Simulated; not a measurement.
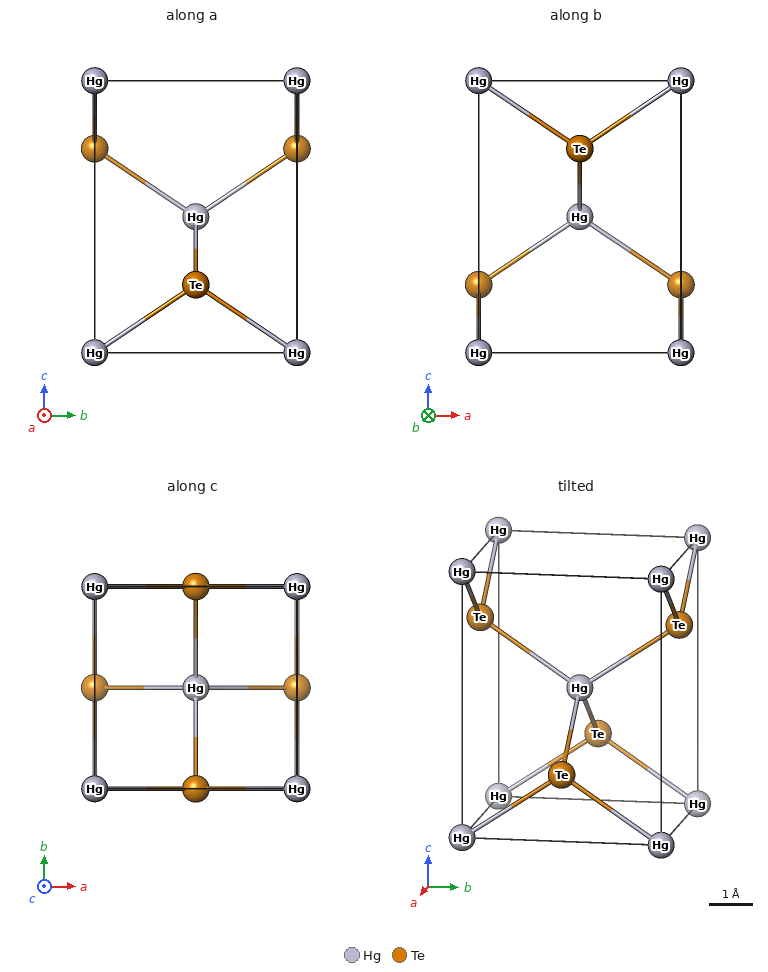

View along the a axis, along the b axis, along the c axis and slightly off an axis, drawn as a ball-and-stick model. The frame is the conventional unit cell; atoms at its boundary are shown with their periodic copies.

Lattice parameters: a = 4.745 Å, b = 4.745 Å, c = 6.380 Å, α = 90.00°, β = 90.00°, γ = 90.00°.

**Express the structure as a table of Wyckoff sites.**

Space group I-4m2 (No. 119).
```
atom  site       x       y       z
  Hg    2a  0.0000  0.0000  0.0000
  Te    2c  0.5000  0.0000  0.7500
```

Source of the structure: a structure type filled with these elements by a generator (whether the compound takes this form wasn't checked). The cell was then strained or its atoms displaced on purpose. A calculation with the program used it as input.

Time and hardware: the PBE single point behind this (2 atoms in its input) took 1.9 s of wall time on 2 threads of AMD EPYC 7R13 (Zen 3), with a peak memory of 0.51 GiB. The host was shared, so the time is rough. The program was a development build.
